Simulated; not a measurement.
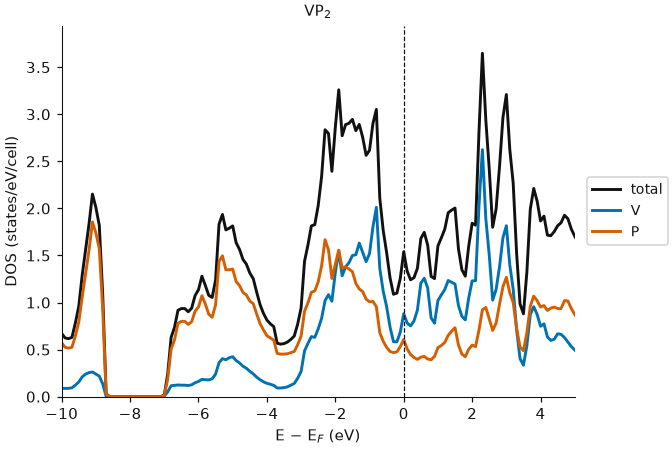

Write a caption that states what the plot shows.

Density of states of VP$_{2}$, space group P-3m1, 3 atoms in the cell, CdI2 type. Computed with an electronic-structure code: DFT PBEsol, scalar-relativistic, plane waves, PAW, spin-polarised, 12×12×6 k mesh, 420 eV cutoff, Gaussian smearing of 0.05 eV. Energies are counted from the Fermi level. The partial curves are projected on Löwdin-orthogonalised atomic shells.

It is a metal. The density of states at the Fermi level is about 1.3 per eV and cell (mean within 0.25 eV), or 0.43 per atom. By projected weight, the states within 0.3 eV of the Fermi level are V (60 %) and P (40 %).

The structure was built from a prototype or by substitution, so it need not be a known phase. Some starting moments didn't survive the run.

The run behind this (3 atoms in its input, 2 SCF iterations) took 13 s (wall time) on 4 threads of Arm Neoverse N1. The host was shared with other jobs. The program was a development build.
